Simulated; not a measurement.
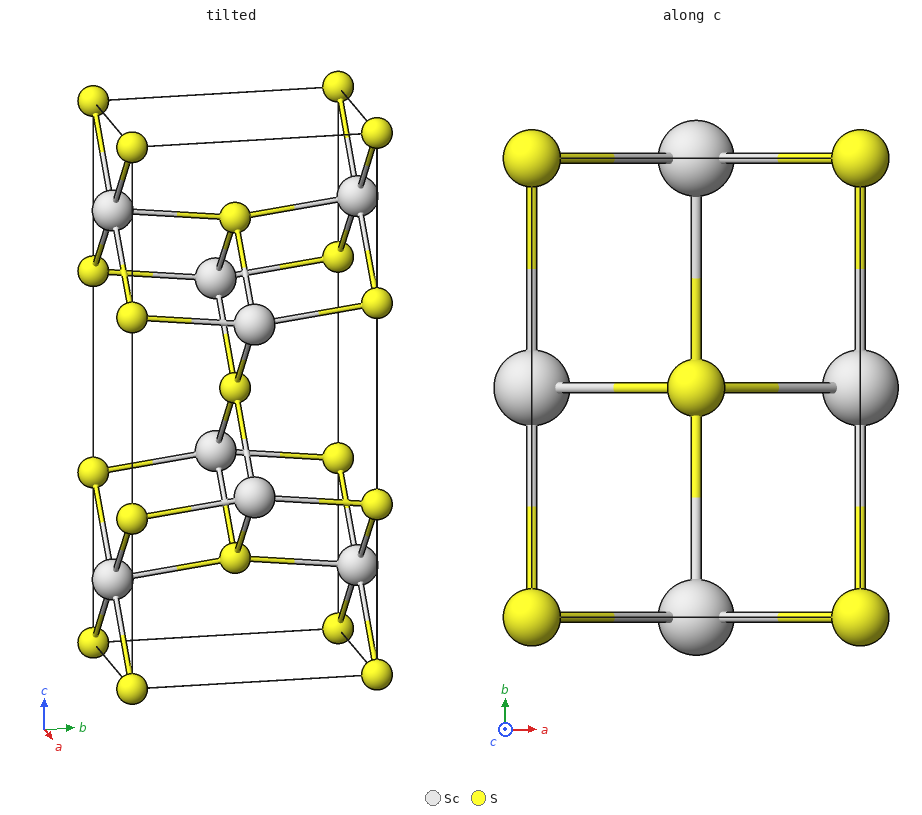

Ball-and-stick representation of a periodic structure, projected slightly off an axis and along the c axis. The box is the conventional unit cell; atoms on or close to its faces, edges and corners are drawn wherever they repeat. Cell: a = 3.68 Å, b = 5.14 Å, c = 11.50 Å, α = 90.00°, β = 90.00°, γ = 90.00°.

The model was built from a structure type filled with these elements by a generator (whether the compound takes this form wasn't checked). Earlier steps of the study may have refined or changed the cell and positions. The program was used for an electronic-structure calculation on it.

### Explain the picture.

The solid is Sc$_{2}$S$_{3}$. It belongs to space group Immm (No. 71) and has a body-centred orthorhombic lattice. The cell comprises 2 formula units: 4 Sc, 6 S. Around each Sc lie six S in a distorted octahedral arrangement at about 2.6 Å. Each S atom is coordinated by four Sc at about 2.6 Å. The bonds build a three-dimensional framework.

Computational set-up: DFT PBE, scalar-relativistic, plane waves, PAW, plane waves up to 420 eV, k-points about 0.21 Å⁻¹ apart, Gaussian smearing of 0.02 eV, no spin polarisation.

### What does the calculation say: metal or gapped?

A semiconductor at this level, with a gap of 1.09 eV, indirect.

### State the Bader charges by element.

Sc +1.80 e; S -1.22 to -1.18 e.

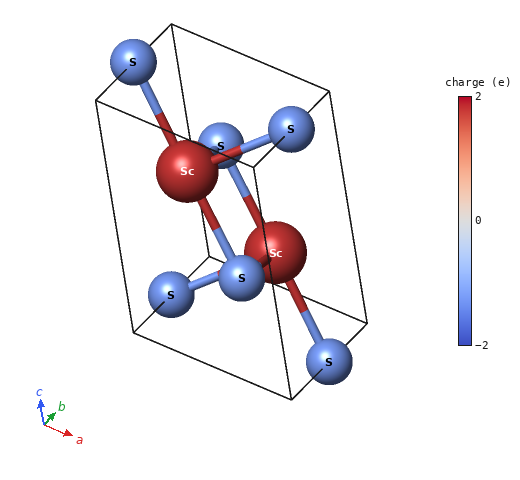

The atoms coloured by those charges. The run's cell of 5 atoms is drawn in a reduced setting, so axes and origin can differ from the first picture.

### Do the forces and the stress vanish for this geometry?

Yes. All forces vanish to within 0.01 eV/Å. The pressure is 0.0 GPa, close to zero.

The PBE single point behind this (5 atoms in its input) took 2.3 min of wall time on one thread of Arm Neoverse V1, with a peak memory of 1.2 GiB. The command was `dft run input.yaml --threads 1 --pin off --max-ram 2560MiB --backend cpu --events-out ev --progress --plain --runs-dir out`. The host was shared, and the program was a development build.
